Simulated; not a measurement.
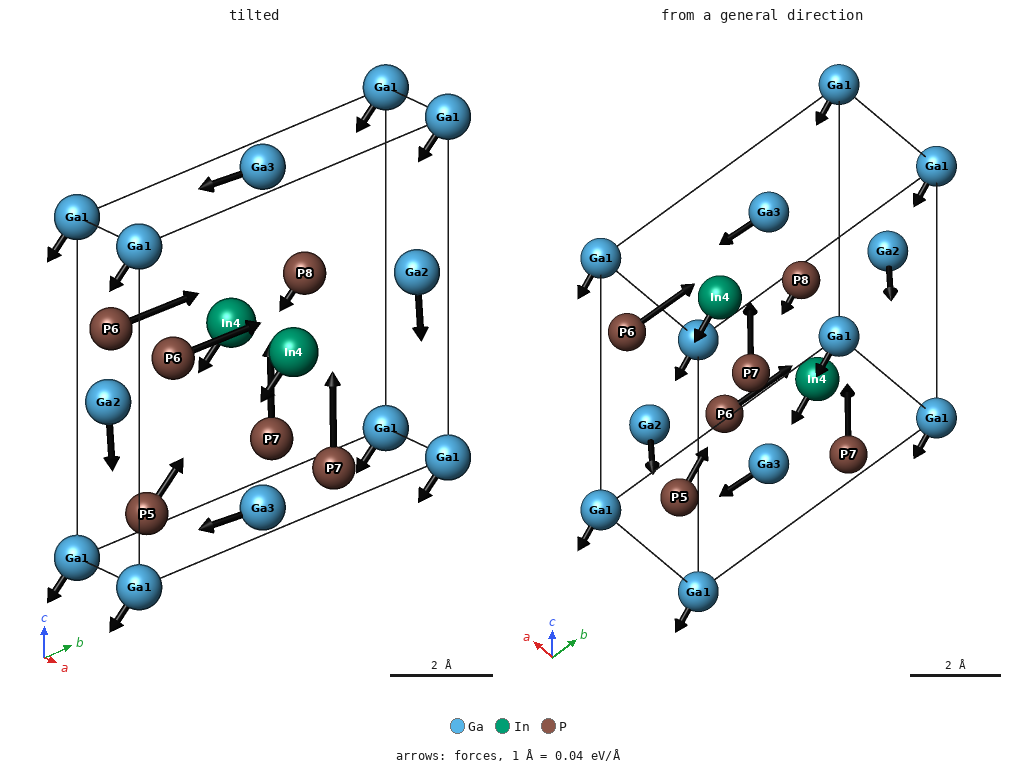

A spheres-only picture of a crystal structure, seen slightly off an axis and from a general direction. The outline marks the simulation cell. The arrows are the computed forces on the atoms.

System: InGa$_{3}$P$_{4}$. Level of theory and settings: unnamed code, DFT, HSE06, plane waves, PAW, plane waves up to 420 eV, a 4×2×2 mesh of k-points, no spin polarisation.

Q: Is the structure at a minimum of the energy?

A: No. The atoms still feel forces of up to about 0.062 eV/Å, above a usual threshold of 0.01 to 0.03 eV/Å.

Q: Which atom is furthest from force balance?

A: P6 and P7, about 0.062 eV/Å.

Q: How do the mean forces compare between the elements?

A: Mean magnitudes: about In 0.029 eV/Å, Ga 0.035 eV/Å, P 0.045 eV/Å.

The model was built from a structure type filled with these elements by a generator (whether the compound takes this form wasn't checked). Earlier steps of the study may have refined or changed the cell and positions. It was the input of a calculation with the program.

The HSE06 single point behind this (8 atoms in its input) took 35 s of wall time on one NVIDIA H100 GPU, with 2 threads of AMD EPYC 7R13 (Zen 3). The host was shared with other jobs. The program was a development build.
